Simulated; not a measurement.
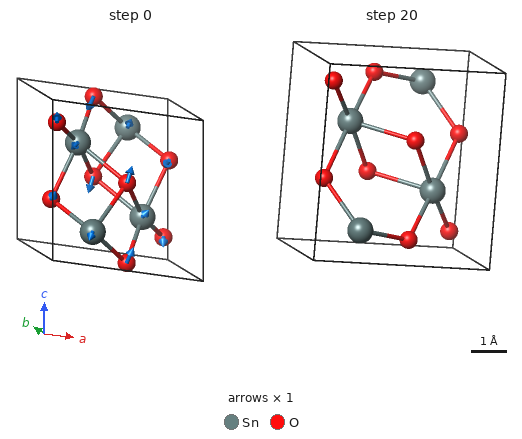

The structure of a crystal of SnO2 (built on the monoclinic host type) before (left) and after (right) a relaxation, at one scale. The blue arrows give the displacements (the part carried along by the change of the cell is left out), at their true length.

A ball-and-stick model of the cell of the calculation, seen slightly off an axis.

Computed with DFT, PBE, plane waves, PAW. Settings: plane-wave cutoff 420 eV; k-point mesh 6 × 6 × 6; occupations fermi dirac; smearing width 0.02 eV; no spin polarisation; cell and atoms relaxed; force threshold 0.005 eV/Å.

Q: What changed between the two?

A: The largest moves relative to the cell, 0.53 Å, are those of O atoms. Largest moves by element: O 0.53 Å, Sn 0.35 Å. Cell: a 4.594 → 5.305 Å (+15.5 %), b 4.645 → 4.790 Å (+3.1 %), c 4.758 → 5.824 Å (+22.4 %), β 99.6° → 90.0°. Volume +47.8 %. Some distances before and after: O–Sn 2.018 → 3.365 Å, O–Sn 1.843 → 2.088 Å, O–Sn 1.831 → 2.064 Å, O–Sn 1.917 → 2.135 Å. Near contacts open: O–Sn (2.02 → 3.37 Å). Among the angles between lasting bonds that change: O–Sn–O 115.7° → 93.8°, Sn–O–Sn 106.0° → 126.5°, Sn–O–Sn 145.7° → 126.5°. The space group (tolerance 0.01 Å) goes from P2_1/c (No. 14) to Pbcn (No. 60). Over 16 accepted moves (20 points after the start) the energy falls by 1326 meV per atom. The largest force component goes from 2 to 0.00018 eV/Å. The pressure goes from 150.93 to 0.00 GPa. At 4 points the geometry stayed and the basis and grid were re-selected for the new cell (energy shift of 119 meV per atom at most each time).

The PBE relaxation behind this (12 atoms in its input) needed 4.5 min on one NVIDIA H100 GPU, with 2 threads of AMD EPYC 7R13 (Zen 3). The machine was shared, and the program was a development build.
